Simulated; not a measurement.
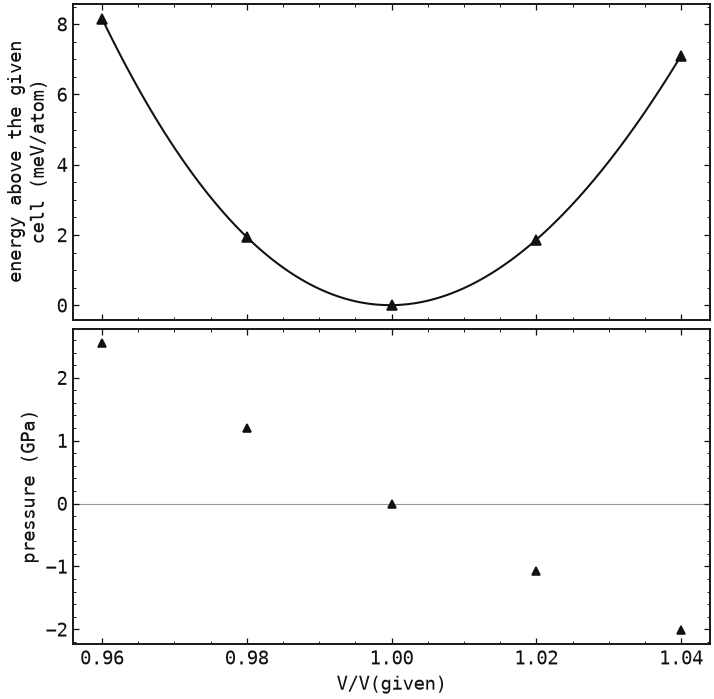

Calculation: plane-wave density functional theory, PAW datasets, Gaussian smearing 0.05 eV: equation of state, the given cell scaled in volume with shape and atoms relaxed at each volume (as far as symmetry leaves them free); third-order Birch-Murnaghan fit. Level: PBEsol, no spin polarisation.

| setting | value |
| --- | --- |
| PAW set | soft_2 |
| wave cutoff | 420 eV |
| k mesh | 8×8×8 |
| symmetry use | detected |

The given structure:
```cif
data_structure
_symmetry_space_group_name_H-M 'P 1'
_symmetry_Int_Tables_number 1
_cell_length_a 4.2398
_cell_length_b 4.2398
_cell_length_c 4.2398
_cell_angle_alpha 60.000
_cell_angle_beta 60.000
_cell_angle_gamma 60.000
_cell_volume 53.89
loop_
_atom_site_label
_atom_site_type_symbol
_atom_site_fract_x
_atom_site_fract_y
_atom_site_fract_z
_atom_site_occupancy
Cd1 Cd 0.50000 0.50000 0.50000 1
Te1 Te 0.00000 0.00000 0.00000 1
```

Energy above the given cell and pressure against V/V(given) for CdTe, space group Fm-3m (No. 225) (cell built by us, not taken from a database).

V(given) is 26.95 Å³/atom.

A third-order Birch–Murnaghan fit gives V0 = 26.94 Å³/atom, B0 = 56.5 GPa and B′ = 5.0. The energy above the given cell is 8.16 meV/atom at V/V(given) 0.96 and 7.10 meV/atom at 1.04; the lowest computed point is at V/V(given) 1.00 (0.00 meV/atom). The pressure falls from 2.545 GPa at V/V(given) 0.96 to −2.013 GPa at 1.04, and changes sign near 1.00. The solid is metallic at every point.

One of the inputs:
```
crystal:
  lattice:
    - [0.0, 2.9980050306, 2.9980050306]
    - [2.9980050306, 0.0, 2.9980050306]
    - [2.9980050306, 2.9980050306, 0.0]
  atoms:
    - { symbol: Cd, position: [0.5, 0.5, 0.5] }
    - { symbol: Te, position: [0.0, 0.0, 0.0] }
basis:
  ecutwfc: 420
  ecutrho_ratio: 4
kpoints:
  mp_grid: { grid: [8, 8, 8] }
  band_path:
    path:
      - [[0.0, 0.0, 0.0], [0.5, 0.0, 0.5], [0.625, 0.25, 0.625]]
      - [[0.375, 0.375, 0.75], [0.0, 0.0, 0.0], [0.5, 0.5, 0.5], [0.5, 0.25, 0.75], [0.5, 0.0, 0.5]]
    npoints: 14
hamiltonian:
  xc: pbesol
scf:
  occupations: { method: gaussian, width: 0.05 }
output:
  forces: true
  stress: true
  eigenvalues: true
  populations: true
  dos: { projected: true, de: 0.02, nscf_kmesh: { grid: [12, 12, 12] } }
  bader: false
```

Run times: 5 of the runs behind this (PBEsol single point; inputs of 2 atoms) needed 1.1 to 3.4 s of wall time each (median 1.2 s), on 4 threads (processor not recorded). The program was a development build.
